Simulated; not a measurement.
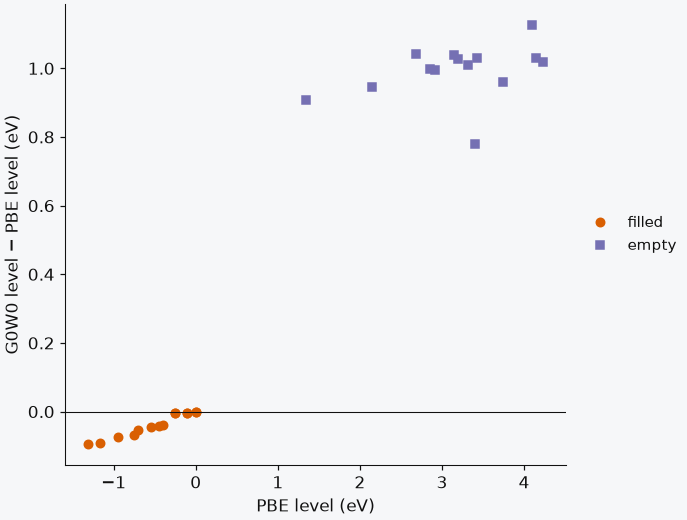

Change of each level from PBE to G0W0 against its PBE energy, both sets counted from their own valence top.

System: ZnCdS2 (ordered alloy on zincblende lattice), space group R3m, 4 atoms in the primitive cell, relaxed with r2SCAN; a = 3.967 Å, c = 19.698 Å (hexagonal axes). Starting point: PBE, built-in PAW set, no spin polarisation, no spin-orbit coupling, 4×4×4 k mesh, 420 eV cutoff, fixed occupations. Many-body step: G0W0 with empty bands 267, screening cutoff 120 eV and frequency treatment contour deformation.

### By how much does the gap open?

Over the k points that were corrected, the smallest gap goes from 1.34 eV in PBE (direct at Γ) to 2.25 eV in G0W0 (direct at Γ), a change of +0.91 eV (+68 %).

### Is the correction a rigid shift of the empty levels?

Counted from the valence top, the lowest empty level moves by +0.91 eV at Γ, +1.04 eV at Z and +0.99 eV at F; over the 7 points that were corrected the shifts run from +0.91 to +1.04 eV: a spread of 0.13 eV on a mean of 0.98 eV, so one scissor shift describes this level well. Only two empty levels a point were corrected, so a higher one could drop under them.

### What are the quasiparticle weights at the band edges?

The quasiparticle weight (renormalisation factor) lies between 0.75 and 0.79 for the top filled and first empty levels.

| k point | PBE direct gap (eV) | G0W0 direct gap (eV) |
| --- | --- | --- |
| Γ | 1.34 | 2.25 |
| Z | 2.93 | 3.97 |
| F | 3.66 | 4.73 |

The k mesh is coarse (spacing up to 0.46 Å⁻¹), so the values aren't converged. The filled d shell of Cd and Zn makes GW gaps converge slowly, so they lie under their value at the basis limit. The cell was built by a generator and needn't be a form met in nature. Bands, cutoffs and mesh are finite, so these values aren't at the basis limit.

The run behind this (4 atoms in its input) took 10 min (wall time) on 2 threads of Intel Xeon at 2.5 GHz (Skylake/Cascade Lake), with a peak memory of 0.87 GiB. Command: `dft run input.yaml --threads 2 --pin off --max-ram 2211MiB --backend cpu --events-out ev --progress --plain --runs-dir out`. The host was shared, so the time is rough. The program was a development build.
